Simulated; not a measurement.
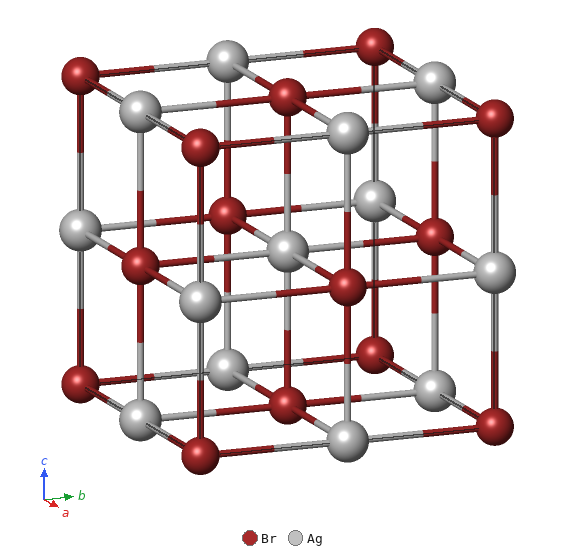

Shown here is a ball-and-stick view of the crystal, taken slightly off an axis. The wireframe shows the drawn cell (a repeat of the simulation cell). Cell: a = 5.84 Å, b = 5.84 Å, c = 5.84 Å, α = 90.00°, β = 90.00°, γ = 90.00°.

Provenance: a structure type filled with these elements by a generator (whether the compound takes this form wasn't checked). Earlier steps of the study may have refined or changed the cell and positions. It went into a calculation with the program.

Give a description of the structure.

Its composition is AgBr. Within 0.01 Å the space group is Fm-3m (No. 225), face-centred cubic: rock salt (NaCl type). The cell has 8 atoms, namely 4 Ag, 4 Br. Each Br atom is coordinated by six Ag in an octahedral arrangement at about 2.9 Å. About every Ag there are six Br in an octahedral arrangement at about 2.9 Å. The bonds build a three-dimensional framework.

Level of theory and settings: DFT r2SCAN, scalar-relativistic, plane waves, PAW, wavefunction cutoff 500 eV, k-points about 0.22 Å⁻¹ apart, Gaussian smearing of 0.02 eV, no spin polarisation.

Predict the gap.

A semiconductor at this level, with a gap of 1.29 eV, indirect.

What charge does Bader's analysis assign to each element?

Ag +0.54 e; Br -0.54 e.

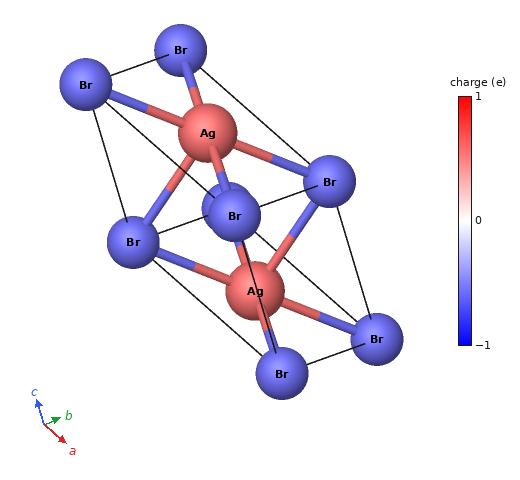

The atoms coloured by those charges. The run's cell of 2 atoms is drawn, so axes and origin can differ from the first picture.

Is the structure in equilibrium?

No. All forces vanish to within 0.01 eV/Å. The pressure is -1.2 GPa, so the cell would contract.

Time and hardware: the r2SCAN single point behind this (2 atoms in its input) took 43 s on one thread of Arm Neoverse V2, with a peak memory of 0.53 GiB. Launch command: `dft run input.yaml --threads 1 --pin off --max-ram 2560MiB --backend cpu --events-out ev --progress --plain --runs-dir out`. The host was shared with other jobs. The program was a development build.
